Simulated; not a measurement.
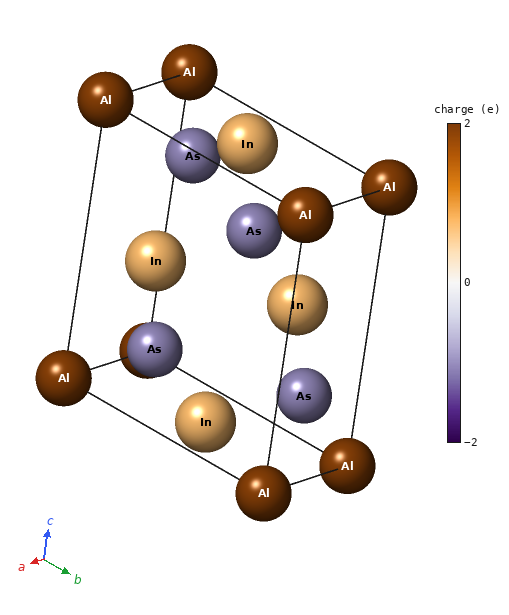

Spheres-only drawing of the structure, looking slightly off an axis. One cell (the run's own, in a reduced setting) is framed, with atoms on its boundary repeated. The atoms of this AlIn₃As₄ cell are coloured by their Bader charge.

All computed values are from the program, DFT PBE, scalar-relativistic, plane waves, PAW. Settings: 420 eV cutoff, k-points about 0.15 Å⁻¹ apart, Gaussian smearing of 0.1 eV, no spin polarisation.

**Read the charges from the picture.**

Most positive: Al; most negative: As. Charges: about Al +1.9 e; In +0.7 e; As -1.0 e.

Its origin is a structure type filled with these elements by a generator (whether the compound takes this form wasn't checked). Earlier steps of the study, as a rule a relaxation of our own, may have changed the cell and positions, so they can lie some per cent off the listed ones. The program was used for an electronic-structure calculation on it.

Cost: the PBE single point behind this (8 atoms in its input) took 85 s (wall time) on 4 threads of Intel Xeon 6975P-C (Granite Rapids), with a peak memory of 2.1 GiB. The host was shared, so the time is rough. The program was a development build.
